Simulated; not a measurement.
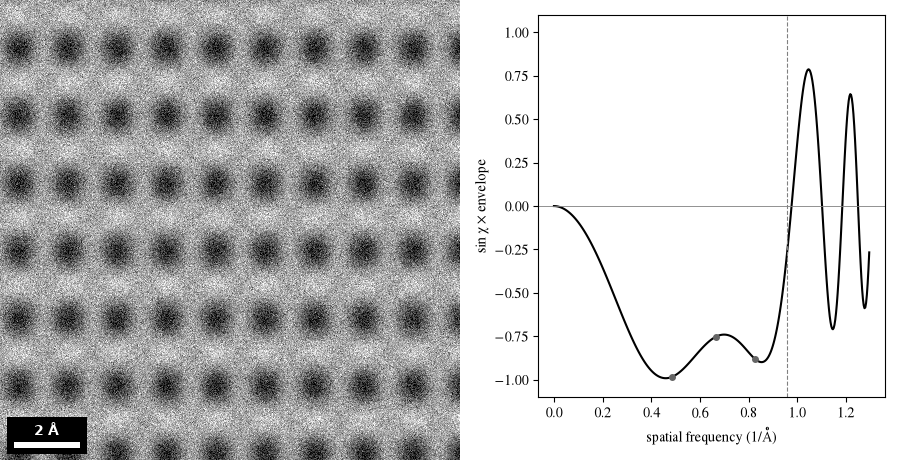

HRTEM-like image of Mo (R-3m, No. 166) along [210]. Simulated in the weak-phase-object approximation with neutral-atom potentials: 200 kV, Cs = 40 µm, defocus −120 Å (negative is underfocus), defocus spread 8 Å, aperture 0.96 1/Å. Shot noise was added. Structure used: the geometry relaxed with the program, DFT r2SCAN, scalar-relativistic, plane waves, PAW; the starting structure was generated, so it need not be a known form of this composition.

The plot gives the contrast transfer function, the aperture (dashed) and the crystal's spatial frequencies that carry visible contrast (dots).

Q: Do the atom columns appear dark or bright, and why?

A: Dark. With positive Cs and underfocus sin χ is negative over the pass band, so the strongest columns (Mo) come out darker than the background.

Q: What point resolution do these settings give, and which lattice spacings pass?

A: About 1.0 Å (0.66 |Cs|^(1/4) λ^(3/4) with λ = 0.0251 Å). The spacings that carry visible contrast are {003} at 2.06 Å, {110} at 1.50 Å, {113} at 1.21 Å.

Cost: the r2SCAN cell relaxation behind this took 85 s of wall time on one thread (processor not recorded). The program was a development build.
